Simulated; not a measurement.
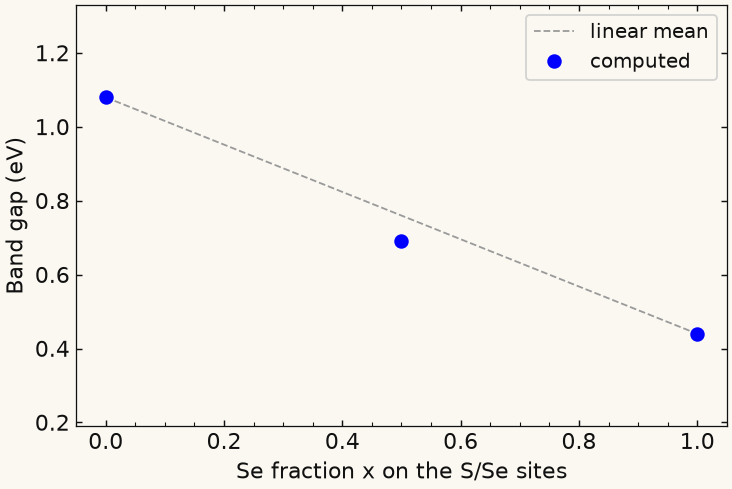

Band gap against composition for ordered alloys between CdS (x = 0) and CdSe (x = 1) on the zincblende lattice, each cell relaxed with r2SCAN. Gaps are the smallest over the k points computed, and direct or indirect in the zone of each ordered cell. PBE, built-in PAW set, spin-orbit coupling, no magnetisation.

### How large is the bowing?

With b = (linear mean − gap)/[x(1 − x)], the cells give 0.3 eV for Cd2SeS (CuAu order).

| cell | x | atoms | space group | volume (Å³/atom) | gap (eV) | kind |
| --- | --- | --- | --- | --- | --- | --- |
| CdS | 0.00 | 2 | F-43m | 25.39 | 1.08 | direct |
| Cd2SeS | 0.50 | 4 | P-4m2 (CuAu order) | 27.07 | 0.69 | direct |
| CdSe | 1.00 | 2 | F-43m | 28.87 | 0.44 | direct |

The end compounds differ by 4.4 % in lattice parameter (cube root of the volume). Small ordered cells aren't random alloys; their gaps depend on the ordering. LDA, GGA and most meta-GGA functionals understate gaps. The usual form of CdS is wurtzite, though both occur. Cd2SeS: the cell was built by a generator and needn't be a form met in nature. The usual form of CdSe is wurtzite, though both occur.

Run times: 3 timed runs behind this (inputs of 2 to 4 atoms) needed 5.1 to 43 s of wall time each, on 2 threads of Arm Neoverse V1 or Arm Neoverse V2. Launch command: `dft run input.yaml --threads 2 --pin off --max-ram 2211MiB --backend cpu --events-out ev --progress --plain --runs-dir out`. The hosts were shared with other jobs. The program was a development build.
